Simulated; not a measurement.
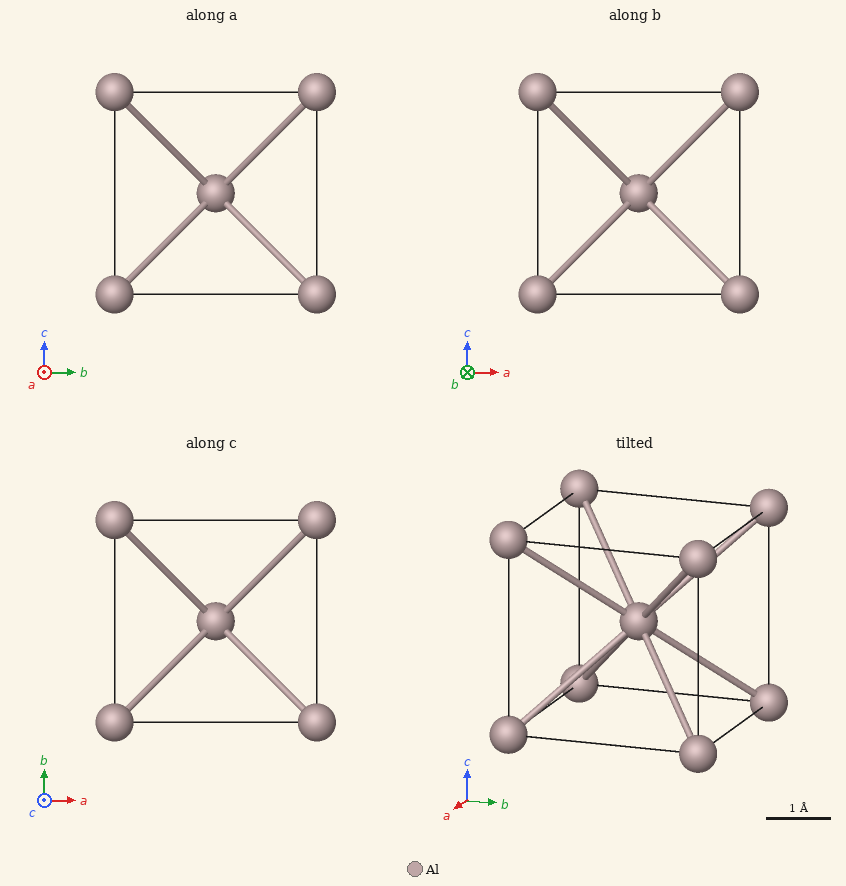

Crystal structure, ball-and-stick style, seen along the a axis, along the b axis, along the c axis and slightly off an axis. The frame is the conventional unit cell; atoms at its boundary are shown with their periodic copies.

Lattice parameters: a = 3.1904 Å, b = 3.1904 Å, c = 3.1904 Å, α = 90.000°, β = 90.000°, γ = 90.000°.

From the views, write a CIF with its space group and independent sites.

Answer.
```cif
data_structure
_symmetry_space_group_name_H-M 'I m -3 m'
_symmetry_Int_Tables_number 229
_cell_length_a 3.1904
_cell_length_b 3.1904
_cell_length_c 3.1904
_cell_angle_alpha 90.000
_cell_angle_beta 90.000
_cell_angle_gamma 90.000
_cell_volume 32.47
loop_
_atom_site_label
_atom_site_type_symbol
_atom_site_symmetry_multiplicity
_atom_site_Wyckoff_symbol
_atom_site_fract_x
_atom_site_fract_y
_atom_site_fract_z
_atom_site_occupancy
Al1 Al 2 a 0.0000 0.0000 0.0000 1
```

Its origin is a structure type filled with this element by a generator (whether the element takes this form wasn't checked). Earlier steps of the study may have refined or changed the cell and positions. A calculation with the program used it as input.

The run behind this took 0.62 s of wall time on 2 threads of Arm Neoverse V2. The host was shared, and the program was a development build.
